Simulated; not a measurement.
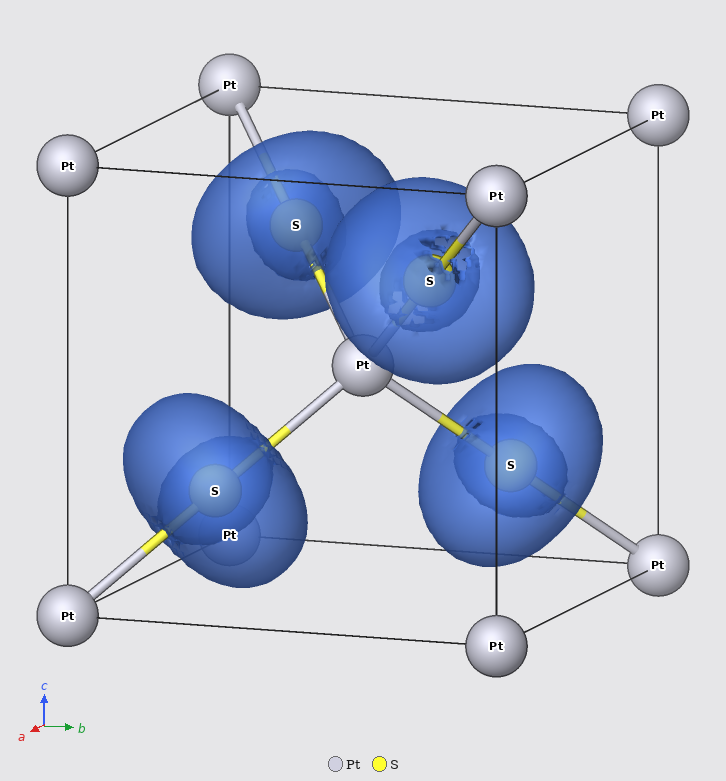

Figure 1: PtS2. Isosurface of the ELF at 0.75 (blue), seen slightly off an axis. Only the valence region is drawn (cores and ρ < 0.01 e/Å³ removed). Sticks mark near contacts.

Space group Pn-3m; a structure generated by program, which may or may not match a known phase.

The calculation used DFT PBE, scalar-relativistic, plane waves, PAW.

```yaml
crystal:
  lattice:
    - [5.20530, 0.00000, 0.00000]
    - [0.00000, 5.20530, 0.00000]
    - [0.00000, 0.00000, 5.20530]
  atoms:
    - { symbol: Pt, position: [0.00000, 0.00000, 0.00000] }
    - { symbol: Pt, position: [0.50000, 0.50000, 0.50000] }
    - { symbol: S, position: [0.75000, 0.75000, 0.75000] }
    - { symbol: S, position: [0.25000, 0.25000, 0.75000] }
    - { symbol: S, position: [0.75000, 0.25000, 0.25000] }
    - { symbol: S, position: [0.25000, 0.75000, 0.25000] }
```

Q: What do the ELF domains correspond to?

A: At this value the surface marks out four regions wrapped around S (the valence shell of each), counted in one cell of 6 atoms. Any copies at cell faces, edges or corners count once. Along the contacts the grid gives the following. Pt–S (2.25 Å): the ELF peaks at about 0.75 in the valence shell of S, 0.7 Å from its nucleus, and is about 0.40 at the midpoint.

Q: Metal or insulator at this level of theory?

A: It has no gap at the Fermi level in this calculation; for some compounds with open d or f shells that is a failure of the functional, or of the magnetic order tried, and not a property.

Timing: the PBE cell relaxation behind this (6 atoms in its input) took 31 s of wall time on one thread of Arm Neoverse V2, with a peak memory of 0.44 GiB. Launch command: `dft run input.yaml --threads 1 --pin off --max-ram 2560MiB --backend cpu --events-out ev --progress --plain --runs-dir out`. The host was shared, so the time is rough. The program was a development build.
